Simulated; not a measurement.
# BaO (Fm-3m): how far a G0W0 gap depends on its settings

Aim: test how the G0W0 gap of BaO (rocksalt) moves with the number of bands, the screening cutoff and the other choices.

The runs shown are made with the unnamed code. G0W0, plane waves. Calculated at 0 K for a non-magnetic cell.

1 further run of the same task is left out (it didn't finish).

**1. The cell**

The cell was relaxed beforehand with r2SCAN.

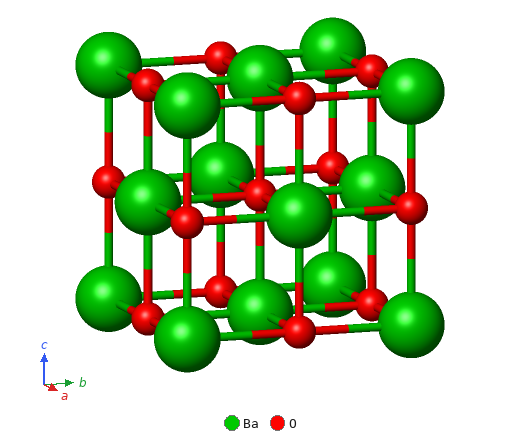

View slightly off an axis; barium green, oxygen red. The conventional cell is drawn.

The structure in full:

```
Ba O
1.0
     0.00000    2.77194    2.77194
     2.77194    0.00000    2.77194
     2.77194    2.77194    0.00000
Ba O
1 1
Direct
  0.00000 0.00000 0.00000
  0.50000 0.50000 0.50000
```

**2. From LDA, 30 empty bands, 40 eV**

input.yaml reads:

```yaml
crystal:
  lattice:
    - [0.0, 2.771942684, 2.771942684]
    - [2.771942684, 0.0, 2.771942684]
    - [2.771942684, 2.771942684, 0.0]
  atoms:
    - { symbol: Ba, position: [0.0, 0.0, 0.0] }
    - { symbol: O, position: [0.5, 0.5, 0.5] }
kpoints:
  mp_grid: { grid: [4, 4, 4] }
hamiltonian:
  xc: lda
scf:
  occupations: { method: fixed }
gw:
  n_empty_bands: 30
  ecut_chi: 40
  qp_bands: [v1, c1]
  qp_kpoints: band_edges
  screening: { model: contour_deformation }
```

Launch:

```sh
> dft run input.yaml --threads 4 --pin off --max-ram 3686MiB --backend cpu --events-out ev --progress --plain --runs-dir out
```

What it wrote:

```text
Warning: RAYON_NUM_THREADS=4 ignored (pool sized by the plan → 4); use --threads N
Engine: dft, x86_64-unknown-linux-gnu
Pseudopotentials: kind: paw
Pseudopotential: Ba, paw, valence charge 10, recommended cutoff 420 eV (normal), Ba.paw
Pseudopotential: O, paw, valence charge 6, recommended cutoff 420 eV (normal), O.paw
Functional definition: SPW92
  exchange = slater_x
  correlation = pw_c
Crystal: 2 atoms, lattice volume = 42.597 Å³
Basis set: ecut = 420 eV, 869 PW (Γ)
Bands: 12, of which v1, the nominal top of the filled ones, is band 8 counted from 1 (7 counted from 0)
Symmetry: 48 space group operations
Space group: Fm-3m (ITA 225), of the structure as read, at distance tolerance 3.5e-5 Å
k-points: 8 of 64
Non-local potential: Ba, projectors of the file, l = 0: 3, l = 1: 2, l = 2: 2, l = 3: 2
Non-local potential: O, projectors of the file, l = 0: 2, l = 1: 2, l = 2: 1
PAW form: soft (Blöchl's): semilocal exchange-correlation on the pseudo side does not see the compensation charge
PAW frozen core: Ba, regenerated for the run's functional, and the local potential with it (the file was generated under x = pbe(κ = 0.804, μ = 0.2195149727645171), c = pbe(β = 0.06672455060314922))
PAW frozen core: O, regenerated for the run's functional, and the local potential with it (the file was generated under x = pbe(κ = 0.804, μ = 0.2195149727645171), c = pbe(β = 0.06672455060314922))
PAW one-centre angular grid: Ba, 194 points (default); XC on 64 Gauss nodes
PAW one-centre angular grid: O, 110 points (default); XC on 64 Gauss nodes
Initial density: superposition of atomic densities (neutral atoms: chi_scale 0, normalization atom), corrected by the library's trained network
Initial wavefunctions: pseudopotential atomic-orbital guess
Functional: x = slater, c = lda
SCF iter   1: F=—  HF=-6337.583102 eV  |F-HF|=—  |Δ(HF+E_count)|=         —  Δρ=1.45e-2  dr2=9.85e-2  ethr=1.77e-3  ⟨swp⟩=5.1  Hψ=564  notcnv=0  defer=10
preconditioner: auto → none  [insulator: Δε(μ)=1.659 eV  Ē_g=13.005 eV  n_scr=14 (ndim 8)  ℏωp=21.3 eV  f_vac=0.000  ε∞_Penn≈3.7]
SCF iter   2: F=—  HF=-6337.590201 eV  |F-HF|=—  |Δ(HF+E_count)|=   7.10e-3  Δρ=1.84e-2  dr2=1.32e-1  ethr=6.16e-4  ⟨swp⟩=2.5  Hψ=241  notcnv=0  defer=12
SCF iter   3: F=—  HF=-6337.562443 eV  |F-HF|=—  |Δ(HF+E_count)|=   2.78e-2  Δρ=2.88e-3  dr2=1.91e-3  ethr=6.16e-4  ⟨swp⟩=2.2  Hψ=138  notcnv=0  defer=12
SCF iter   4: F=—  HF=-6337.561929 eV  |F-HF|=—  |Δ(HF+E_count)|=   5.14e-4  Δρ=2.23e-4  dr2=9.69e-6  ethr=1.20e-5  ⟨swp⟩=2.4  Hψ=145  notcnv=0  defer=14
SCF iter   5: F=—  HF=-6337.561926 eV  |F-HF|=—  |Δ(HF+E_count)|=   2.75e-6  Δρ=4.29e-5  dr2=3.93e-7  ethr=6.05e-8  ⟨swp⟩=2.0  Hψ=154  notcnv=0  defer=9
SCF iter   6: F=-6337.561926 eV  HF=-6337.561926 eV  |F-HF|=1.11e-9  |Δ(HF+E_count)|=   1.35e-7  Δρ=3.81e-6  dr2=2.63e-9  ethr=6.25e-10  ⟨swp⟩=6.6  Hψ=608  notcnv=0
SCF 1 converged in 6 iterations: F = -6337.561926 eV  dr2 = 2.63e-9
NSCF: frozen V_eff on 8 k-points
G₀W₀ screening: q 1/8
G₀W₀ screening: q 2/8 (q-point 5)
G₀W₀ screening: q 3/8 (q-point 6)
G₀W₀ screening: q 4/8 (q-point 2)
G₀W₀ screening: q 5/8 (q-point 4)
G₀W₀ screening: q 6/8 (q-point 8)
G₀W₀ screening: q 7/8 (q-point 3)
G₀W₀ screening: q 8/8 (q-point 7)
G₀W₀ self-energy: k 1/5
G₀W₀ self-energy: k 2/5
G₀W₀ self-energy: k 3/5
G₀W₀ self-energy: k 4/5
G₀W₀ self-energy: k 5/5
NSCF: frozen V_eff on 1 k-points
SCF converged after 6 iterations
Free energy (F): -6337.561926 eV
Harris-Foulkes:  -6337.561926 eV  (|F-HF|=1.11e-9)
Internal energy: -6337.561926 eV  (E = F + TS)
E sigma→0 (E₀):  -6337.561926 eV
Fermi energy:    8.158232 eV
--- Per-component energies (eV) ---
  E_band       = -20.221354
  E_kinetic    = 343.064490
  E_local      = -564.920755  (includes V_loc(G=0)·N_el)
  E_nonlocal   = 109.945056
  E_hartree    = 198.702159
  E_xc         = -240.880160
  E_vxc        = -231.004235  (∫ρ·V_xc dr)
  E_paw        = -5204.236121  (= ΣΔE_a)
  E_vpaw       = -74.712515  (= ΣTr[D̂ρ^β])
  E_aug_tail   = 0.002429  (compensation charges beyond the density's cutoff)
  E_ewald      = -979.618460
  E_core_change = 0.379437  (= ΣΔE_core)
  E_smearing   = -0.000000  (= −TS)
  E_closure    = 0.000000  (closes the sum)
  Σ components = -6337.561926   (vs F -6337.561926, Δ=0.00e0)
--- Band table (eV; the first three rows and the last of 8) ---
  k-point 0: bands = ["-17.5883", "-6.5396", "-2.0411", "-2.0411", "-2.0411", "7.7012", "7.7012", "7.7012", "11.5023", "12.8397", "12.8397", "12.8397"]
  k-point 1: bands = ["-17.4620", "-6.9237", "-2.1502", "-2.1038", "-2.1038", "6.7699", "7.1355", "7.1355", "12.4388", "13.7130", "13.8335", "13.8335"]
  k-point 2: bands = ["-17.3292", "-7.3071", "-2.2463", "-2.1639", "-2.1639", "6.1100", "6.6684", "6.6684", "13.0218", "15.3462", "15.3462", "15.3502"]
  k-point 7: bands = ["-17.2547", "-6.9244", "-3.1380", "-3.1380", "-2.1043", "6.7828", "7.9372", "7.9372", "12.5817", "12.5817", "15.0447", "17.3816"]
--- G₀W₀: contour deformation, 6 samples at zero and on the imaginary axis and 1 off it, 64 q-points, 30 empty bands' worth ---
  eigenvalues of the whole cell's RPA ε∞ on this k-mesh (on a slab, of 1 + 4πα/V) = 4.2781, 4.2781, 4.2781; static W/v taken at q = 0 is 0.233747
  bands read: the sum over 38 bands ends inside a degenerate multiplet in 1 slot, whose members it reads at an even weight; the widest, k=0: bands 38 to 39 (counted from 1) at 1/2 each
  gw.qp_kpoints: band_edges: 5 of 8 stored k-points solved, in 1 pass; an edge of the gap read off the rows below is read off those points alone
    valence top: of the k-points left out ik 4 came nearest to being solved in a further pass, in band 8 (counted from 1, as in the quasiparticle table): it holds the edge there only if its correction is more favourable than any solved in that band by at least 0.765 eV; those differ by 0.054 eV
    conduction bottom: of the k-points left out ik 4 came nearest to being solved in a further pass, in band 9 (counted from 1, as in the quasiparticle table): it holds the edge there only if its correction is more favourable than any solved in that band by at least 1.519 eV; those differ by 0.352 eV
    ik  band        ε_KS         Σx   Σc(E_QP)       V_xc       Z   E_QP_lin       E_QP  E_QP is
     0     8      7.7012   -24.2897     4.7216   -19.3903  0.7328     7.5227     7.5234  root
     0     9     11.5023    -6.6520    -3.8091   -11.5287  0.8226    12.5905    12.5698  root
     3     8      7.7398   -24.2221     4.6418   -19.3936  0.7358     7.5523     7.5530  root
     3     9     11.0303    -5.3540    -3.8005   -10.3911  0.8208    12.2966    12.2668  root
     5     8      7.7377   -23.8828     4.4837   -19.1976  0.7404     7.5353     7.5362  root
     5     9     12.6896    -6.9441    -3.9438   -12.3079  0.7962    14.1572    14.1095  root
     6     8      8.1582   -24.8807     4.4888   -20.2449  0.7455     8.0108     8.0112  root
     6     9     10.0658    -5.2206    -3.6380    -9.9893  0.8249    11.2193    11.1965  root
     7     8      7.9372   -24.2980     4.4608   -19.6617  0.7435     7.7611     7.7618  root
     7     9     12.5817    -6.6646    -3.9557   -12.0230  0.8022    14.0357    13.9844  root
```

It took 1.6 s on 4 threads of an x86-64 CPU, shared host; peak memory 0.36 GiB.

With 30 empty bands and 40 eV for the screening, the 4×4×4 mesh shows 1.91 eV for LDA and 3.19 eV for the quasiparticles (+1.28 eV). The renormalisation factors Z of the two edge bands lie between 0.73 and 0.82.

**3. From HSE06, 60 empty bands, 80 eV**

input.yaml: that of step 2 with these lines changed.

```diff
@@ -11,3 +11,3 @@
 hamiltonian:
-  xc: lda
+  xc: hse06
 scf:
@@ -15,6 +15,6 @@
 gw:
-  n_empty_bands: 30
-  ecut_chi: 40
+  n_empty_bands: 60
+  ecut_chi: 80
   qp_bands: [v1, c1]
   qp_kpoints: band_edges
-  screening: { model: contour_deformation }
+  screening: { model: godby_needs }
```

Launch:

```sh
> dft run input.yaml --threads 4 --pin off --max-ram 3686MiB --backend cpu --events-out ev --progress --plain --runs-dir out
```

What it wrote:

```text
Warning: RAYON_NUM_THREADS=4 ignored (pool sized by the plan → 4); use --threads N
Engine: dft, x86_64-unknown-linux-gnu
Pseudopotentials: kind: paw
Pseudopotential: Ba, paw, valence charge 10, recommended cutoff 420 eV (normal), Ba.paw
Pseudopotential: O, paw, valence charge 6, recommended cutoff 420 eV (normal), O.paw
Functional definition: HSE06
  parameter a = 0.25
  parameter omega = 0.11/bohr
  exchange = pbe_x - a*pbe_x_sr(omega) + a*exact_x_sr(omega)
  correlation = pbe_c
davidson cushion auto → on  (no smearing: the cushion is to keep the highest requested band from converging to the state above it; pin scf.eigensolver.cushion to override)
Crystal: 2 atoms, lattice volume = 42.597 Å³
Basis set: ecut = 420 eV, 869 PW (Γ)
Bands: 12, of which v1, the nominal top of the filled ones, is band 8 counted from 1 (7 counted from 0)
Symmetry: 48 space group operations
Space group: Fm-3m (ITA 225), of the structure as read, at distance tolerance 3.5e-5 Å
k-points: 8 of 64
Non-local potential: Ba, projectors of the file, l = 0: 3, l = 1: 2, l = 2: 2, l = 3: 2
Non-local potential: O, projectors of the file, l = 0: 2, l = 1: 2, l = 2: 1
PAW form: soft (Blöchl's): semilocal exchange-correlation on the pseudo side does not see the compensation charge
PAW frozen core: Ba, regenerated for the run's functional, and the local potential with it (the file was generated under x = pbe(κ = 0.804, μ = 0.2195149727645171), c = pbe(β = 0.06672455060314922))
PAW frozen core: O, regenerated for the run's functional, and the local potential with it (the file was generated under x = pbe(κ = 0.804, μ = 0.2195149727645171), c = pbe(β = 0.06672455060314922))
PAW one-centre angular grid: Ba, 194 points (default); XC on 64 Gauss nodes
PAW one-centre angular grid: O, 110 points (default); XC on 96 Gauss nodes
Initial density: superposition of atomic densities (neutral atoms: chi_scale 0, normalization atom), corrected by the library's trained network
Initial wavefunctions: pseudopotential atomic-orbital guess
Functional: x = pbe(κ = 0.804, μ = 0.2195149727645171), c = pbe(β = 0.06672455060314922), warm-up for x = pbe(κ = 0.804, μ = 0.2195149727645171) + 0.25 (exact − pbe) at short range (hse, ω = 0.20786987370883472 Å⁻¹), c = pbe(β = 0.06672455060314922); HSE06 as pw.x's `hse` composes it (authors' and Libxc's form: `xc: wpbeh`)
SCF iter   1: F=—  HF=-6519.541046 eV  |F-HF|=—  |Δ(HF+E_count)|=         —  Δρ=8.72e-4  dr2=2.78e-4  ethr=1.77e-3  ⟨swp⟩=2.6  Hψ=860  notcnv=0
preconditioner: auto → none  [insulator: Δε(μ)=2.029 eV  Ē_g=13.270 eV  n_scr=14 (ndim 8)  ℏωp=21.3 eV  f_vac=0.000]
SCF iter   2: F=-6519.541302 eV  HF=-6519.541456 eV  |F-HF|=1.54e-4  |Δ(HF+E_count)|=   4.10e-4  Δρ=9.44e-4  dr2=3.00e-4  ethr=1.74e-6  ⟨swp⟩=6.4  Hψ=423  notcnv=0  defer=14
SCF 1 stopped early in 2 iterations: F = -6519.541302 eV  dr2 = 3.00e-4
Initial density: handed on by an earlier stage of this run
Initial wavefunctions: those handed on with the density
Functional: x = pbe(κ = 0.804, μ = 0.2195149727645171) + 0.25 (exact − pbe) at short range (hse, ω = 0.20786987370883472 Å⁻¹), c = pbe(β = 0.06672455060314922); HSE06 as pw.x's `hse` composes it (authors' and Libxc's form: `xc: wpbeh`)
Exchange kernel: α = 0.2500, screened, ω = 0.2079 Å⁻¹, Wigner–Seitz truncation, v(0) = 1023.8872 eV·Å³, q-mesh 4×4×4, nearest image of the exchange supercell L = 15.68 Å, pair-density grid 18×18×18, without the augmentation charges, whose exchange is taken in its separable form by FFT convolution over the k-point mesh (sized by the pseudopotential files, 24×24×24 at the most), smooth part of the exact exchange by density-matrix convolution
Frozen-core exchange: fock
SCF iter   1: F=—  HF=-6524.123046 eV  |F-HF|=—  |Δ(HF+E_count)|=         —  Δρ=8.84e-3  dr2=6.34e-2  ethr=1.88e-5  ⟨swp⟩=8.9  Hψ=547  notcnv=0
preconditioner: auto → none  [insulator: Δε(μ)=3.511 eV  Ē_g=15.301 eV  n_scr=14 (ndim 8)  ℏωp=21.3 eV  f_vac=0.000]
SCF iter   2: F=—  HF=-6524.114798 eV  |F-HF|=—  |Δ(HF+E_count)|=   8.25e-3  Δρ=1.09e-2  dr2=4.00e-2  ethr=1.88e-5  ⟨swp⟩=5.6  Hψ=414  notcnv=0  defer=2
SCF iter   3: F=—  HF=-6524.106209 eV  |F-HF|=—  |Δ(HF+E_count)|=   8.59e-3  Δρ=2.14e-3  dr2=2.05e-3  ethr=1.88e-5  ⟨swp⟩=4.6  Hψ=333  notcnv=0
SCF iter   4: F=—  HF=-6524.111051 eV  |F-HF|=—  |Δ(HF+E_count)|=   4.84e-3  Δρ=8.01e-4  dr2=5.01e-4  ethr=8.38e-6  ⟨swp⟩=4.6  Hψ=289  notcnv=0  defer=2
iter 5 solved again at ethr=3.58e-8 eV; its pass at ethr=2.88e-6 eV (dr2=5.73e-6 eV) is discarded
SCF iter   5: F=—  HF=-6524.110934 eV  |F-HF|=—  |Δ(HF+E_count)|=   1.17e-4  Δρ=1.08e-4  dr2=7.88e-6  ethr=3.58e-8  ⟨swp⟩=5.1  Hψ=635  notcnv=0  defer=1
eigensolver tolerance schedule: the retry pair's looser diagonalisation over-reported the residual by 0.25 of it (diagonalisation noise at 0.25 of the residual, at the tolerance the schedule requests for it); recorded, not acted on — ethr = c·dr2/N_el stays at c = 1.0e-1
SCF iter   6: F=-6524.110975 eV  HF=-6524.110975 eV  |F-HF|=1.32e-7  |Δ(HF+E_count)|=   4.03e-5  Δρ=6.26e-5  dr2=9.97e-7  ethr=2.88e-8  ⟨swp⟩=5.5  Hψ=388  notcnv=0  defer=1
SCF 2 stopped early in 6 iterations: F = -6524.110975 eV  dr2 = 9.97e-7
hybrid outer 1: dexx = +5.896e-3 eV, tail = 1.19e-5 eV
Exchange kernel: α = 0.2500, screened, ω = 0.2079 Å⁻¹, Wigner–Seitz truncation, v(0) = 1023.8872 eV·Å³, q-mesh 4×4×4, nearest image of the exchange supercell L = 15.68 Å, pair-density grid 18×18×18, without the augmentation charges, whose exchange is taken in its separable form by FFT convolution over the k-point mesh (sized by the pseudopotential files, 24×24×24 at the most), smooth part of the exact exchange by density-matrix convolution
Frozen-core exchange: fock
SCF iter   1: F=—  HF=-6524.110929 eV  |F-HF|=—  |Δ(HF+E_count)|=         —  Δρ=7.05e-5  dr2=1.81e-6  ethr=3.73e-7  ⟨swp⟩=5.5  Hψ=271  notcnv=0
preconditioner: auto → none  [insulator: Δε(μ)=3.319 eV  Ē_g=15.223 eV  n_scr=14 (ndim 8)  ℏωp=21.3 eV  f_vac=0.004]
iter 2 solved again at ethr=1.58e-10 eV; its pass at ethr=1.11e-8 eV (dr2=2.53e-8 eV) is discarded
SCF iter   2: F=-6524.110929 eV  HF=-6524.110929 eV  |F-HF|=5.00e-9  |Δ(HF+E_count)|=   8.57e-8  Δρ=1.47e-5  dr2=4.59e-8  ethr=1.58e-10  ⟨swp⟩=5.1  Hψ=673  notcnv=0
eigensolver tolerance schedule calibrated: the retry pair's looser diagonalisation under-reported the residual by θ = 0.31 (0.17/decade); ethr = c·dr2/N_el runs at the constant in force after the calibration composes with the one it found (an armed cap, an earlier calibration), c = 3.6e-2
SCF 3 converged in 2 iterations: F = -6524.110929 eV  dr2 = 4.59e-8
hybrid outer 2: dexx = +1.153e-7 eV, tail = 1.09e-7 eV, Δε = 1.15e-3 eV (about 1.50e-4 eV left of the loop's levels)
NSCF: frozen V_eff on 8 k-points
Exchange-term sweep: 0 of 8 (spin, k) points
Exchange-term sweep: 1 of 8 (spin, k) points
Exchange-term sweep: 2 of 8 (spin, k) points
Exchange-term sweep: 3 of 8 (spin, k) points
Exchange-term sweep: 4 of 8 (spin, k) points
Exchange-term sweep: 5 of 8 (spin, k) points
Exchange-term sweep: 6 of 8 (spin, k) points
Exchange-term sweep: 7 of 8 (spin, k) points
Exchange-term sweep: 8 of 8 (spin, k) points
G₀W₀ screening: q 1/8
G₀W₀ screening: q 2/8 (q-point 5)
G₀W₀ screening: q 3/8 (q-point 6)
G₀W₀ screening: q 4/8 (q-point 2)
G₀W₀ screening: q 5/8 (q-point 4)
G₀W₀ screening: q 6/8 (q-point 8)
G₀W₀ screening: q 7/8 (q-point 3)
G₀W₀ screening: q 8/8 (q-point 7)
G₀W₀ self-energy: k 1/5
G₀W₀ self-energy: k 2/5
G₀W₀ self-energy: k 3/5
G₀W₀ self-energy: k 4/5
G₀W₀ self-energy: k 5/5
NSCF: frozen V_eff on 1 k-points
hybrid SCF converged: 2 outer / 8 inner (+2 warm-up), last move |dexx| = 1.15e-7 eV, tail = 1.09e-7 eV
Stability not checked: this state was not tested for a lower state beside it, because the functional holds exact exchange (a hybrid, or Hartree-Fock), whose exchange loop this test does not read (fock_operator; see scf.lower_state_search)
Free energy (F): -6524.110929 eV
Frozen-core exchange: fock
Harris-Foulkes:  -6524.110929 eV  (|F-HF|=5.00e-9)
Internal energy: -6524.110929 eV  (E = F + TS)
E sigma→0 (E₀):  -6524.110929 eV
Fermi energy:    7.607136 eV
--- Per-component energies (eV) ---
  E_band       = -39.356889
  E_kinetic    = 345.932750
  E_local      = -563.532755  (includes V_loc(G=0)·N_el)
  E_nonlocal   = 103.451598
  E_hartree    = 201.921870
  E_xc         = -196.119824
  E_vxc        = -186.170417  (∫ρ·V_xc dr)
  E_exx        = -38.271354  (= α·E_x^exact, valence–valence)
  E_paw        = -5397.702229  (= ΣΔE_a)
  E_vpaw       = -66.340915  (= ΣTr[D̂ρ^β])
  E_aug_tail   = 0.002362  (compensation charges beyond the density's cutoff)
  E_ewald      = -979.618460
  E_core_change = -0.174887  (= ΣΔE_core)
  E_smearing   = -0.000000  (= −TS)
  E_closure    = 0.000000  (closes the sum)
  Σ components = -6524.110929   (vs F -6524.110929, Δ=0.00e0)
--- Band table (eV; the first three rows and the last of 8) ---
  k-point 0: bands = ["-19.7109", "-8.9034", "-3.1384", "-3.1384", "-3.1384", "7.1194", "7.1194", "7.1194", "12.5258", "13.7725"]
  k-point 1: bands = ["-19.5709", "-9.2514", "-3.2895", "-3.1947", "-3.1947", "6.2237", "6.5279", "6.5279", "13.4016", "14.7818"]
  k-point 2: bands = ["-19.4232", "-9.6056", "-3.4261", "-3.2488", "-3.2488", "5.5501", "6.0286", "6.0286", "13.9983", "16.3981"]
  k-point 7: bands = ["-19.3435", "-9.2857", "-4.2757", "-4.2757", "-3.2247", "6.1536", "7.3837", "7.3837", "13.5578", "13.5578"]
  guard bands above this table: 2 of the run's 12 bands. The solve was not asked for them (output.publish_guard_bands: true or output.eigenvalues: true publishes all)
--- G₀W₀: ω_p = 22.7576 eV, 64 q-points, 60 empty bands' worth ---
  eigenvalues of the whole cell's RPA ε∞ on this k-mesh (on a slab, of 1 + 4πα/V) = 3.2697, 3.2697, 3.2697; static W/v taken at q = 0 is 0.305842
  GN-PPA: 93114/314077 pairs with Re ω̃² < 0 across q-mesh
  bands read: the sum over 68 bands ends inside a degenerate multiplet in 3 slots, whose members it reads at an even weight; the widest, k=0: bands 67 to 69 (counted from 1) at 2/3 each
  gw.qp_kpoints: band_edges: 5 of 8 stored k-points solved, in 1 pass; an edge of the gap read off the rows below is read off those points alone
    valence top: of the k-points left out ik 4 came nearest to being solved in a further pass, in band 8 (counted from 1, as in the quasiparticle table): it holds the edge there only if its correction is more favourable than any solved in that band by at least 0.802 eV; those differ by 0.060 eV
    conduction bottom: of the k-points left out ik 4 came nearest to being solved in a further pass, in band 9 (counted from 1, as in the quasiparticle table): it holds the edge there only if its correction is more favourable than any solved in that band by at least 1.595 eV; those differ by 0.280 eV
    ik  band        ε_KS         Σx   Σc(E_QP)       V_xc       Z   E_QP_lin       E_QP  E_QP is
     0     8      7.1194   -24.3883     4.2542   -20.3496  0.7878     7.3343     7.3349  root
     0     9     12.5258    -6.2907    -3.5867   -10.3133  0.8634    12.9625    12.9616  root
     3     8      7.1637   -24.3462     4.1831   -20.3670  0.7909     7.3671     7.3676  root
     3     9     11.9329    -5.2080    -3.6210    -9.3719  0.8638    12.4770    12.4757  root
     5     8      7.1759   -24.1284     4.0573   -20.2462  0.7949     7.3507     7.3511  root
     5     9     13.6775    -6.5222    -3.6823   -10.9205  0.8530    14.3958    14.3934  root
     6     8      7.6071   -24.9499     4.0289   -21.1567  0.7977     7.8425     7.8429  root
     6     9     10.9269    -5.0701    -3.4955    -9.0421  0.8657    11.4044    11.4034  root
     7     8      7.3837   -24.4890     4.0295   -20.6620  0.7970     7.5860     7.5863  root
     7     9     13.5578    -6.2999    -3.7038   -10.6995  0.8548    14.2558    14.2537  root
```

It took 13 s on 4 threads of an x86-64 CPU, shared host; peak memory 0.74 GiB.

On its 4×4×4 mesh the gap goes from 3.32 eV (HSE06) to 3.56 eV, a shift of +0.24 eV, with 60 empty bands and a screening cutoff of 80 eV. The renormalisation factors Z of the two edge bands lie between 0.79 and 0.87.

(Continued in part 2 of 2.)
